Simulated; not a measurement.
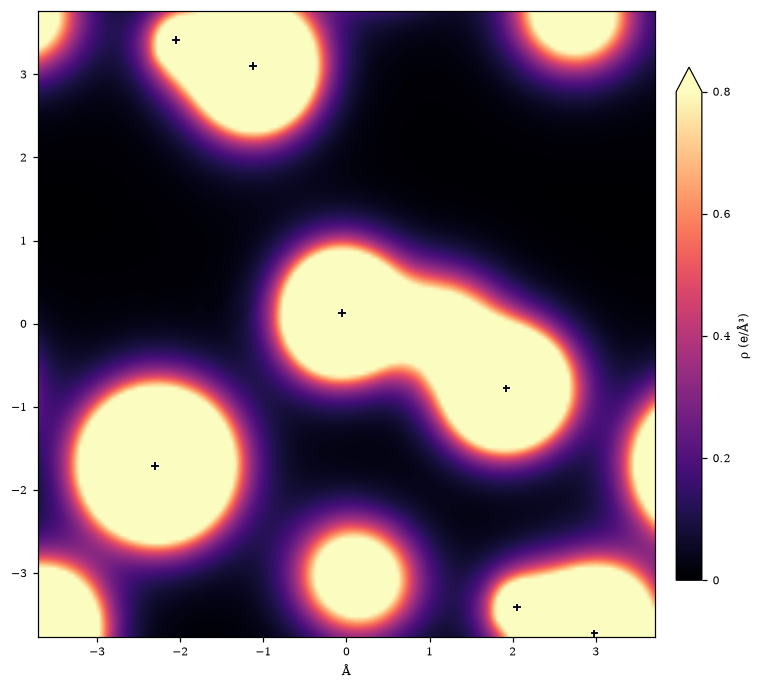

The valence electron density on a plane through atoms (crosses mark nuclei in the plane).

All numbers below come from an electronic-structure code, DFT r2SCAN, scalar-relativistic, plane waves, PAW.

Candidates:
A. HPbNO4, a = 4.20 Å, b = 4.34 Å, c = 6.73 Å, α = 71.95°, β = 72.29°, γ = 62.23°. Space group P1; a generated structure, not necessarily the stable one; not relaxed (largest force 0.7 eV/Å); computed pressure about −3 GPa in this cell.
B. Be3N2, a = 2.85 Å, b = 2.85 Å, c = 14.65 Å, α = 90.00°, β = 90.00°, γ = 120.00°. Space group R3m; a generated structure, not necessarily the stable one; computed pressure about −3 GPa in this cell.
C. Cs2PdCl4, a = 7.67 Å, b = 7.67 Å, c = 9.45 Å, α = 90.00°, β = 90.00°, γ = 90.00°. Space group I4/mmm; a generated structure, not necessarily the stable one.

Question: Which candidate gave the map?

Answer: Candidate A: HPbNO4 on the (11̄0) plane of the conventional cell, which holds H, Pb and O. O–H (0.98 Å): the density is about 3.7 e/Å³ at the midpoint.

Timing: 3 timed runs behind this (r2SCAN single point; inputs of 5 to 7 atoms) needed 41 s to 3.5 min of wall time each, on 1 to 5 threads of Arm Neoverse V2 or Intel Xeon 6975P-C (Granite Rapids). The hosts were shared, and the program was a development build.
